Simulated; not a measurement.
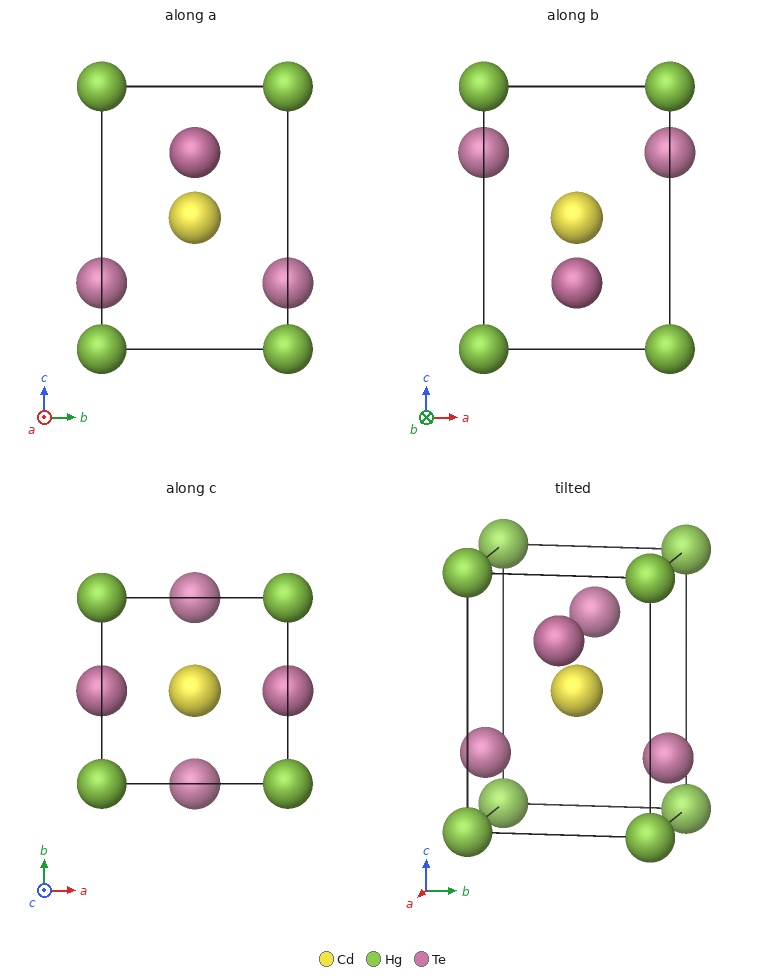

Spheres-only representation of a periodic structure, projected along the a axis, along the b axis, along the c axis and slightly off an axis. The edges of the conventional unit cell are marked.

Lattice parameters: a = 4.741 Å, b = 4.741 Å, c = 6.687 Å, α = 90.00°, β = 90.00°, γ = 90.00°. Put a along x and b in the xy plane.

### Write down what is shown as a POSCAR file, with free fractional coordinates to two decimals.

```
Cd Hg Te
1.0
     4.741    0.000    0.000
     0.000    4.741    0.000
     0.000    0.000    6.687
Cd Hg Te
1 1 2
Direct
  0.50 0.50 0.50
  0.00 0.00 0.00
  0.50 0.00 0.25
  0.00 0.50 0.75
```

Starting structure: a structure type filled with these elements by a generator (whether the compound takes this form wasn't checked). The cell was then strained or its atoms displaced on purpose. It was relaxed at fixed volume with the program, DFT PBE, scalar-relativistic, plane waves, PAW.

Time and hardware: the PBE fixed-volume relaxation behind this (4 atoms in its input) took 58 s on one thread of Intel Xeon 6975P-C (Granite Rapids), with a peak memory of 0.79 GiB. The host was shared, and the program was a development build.
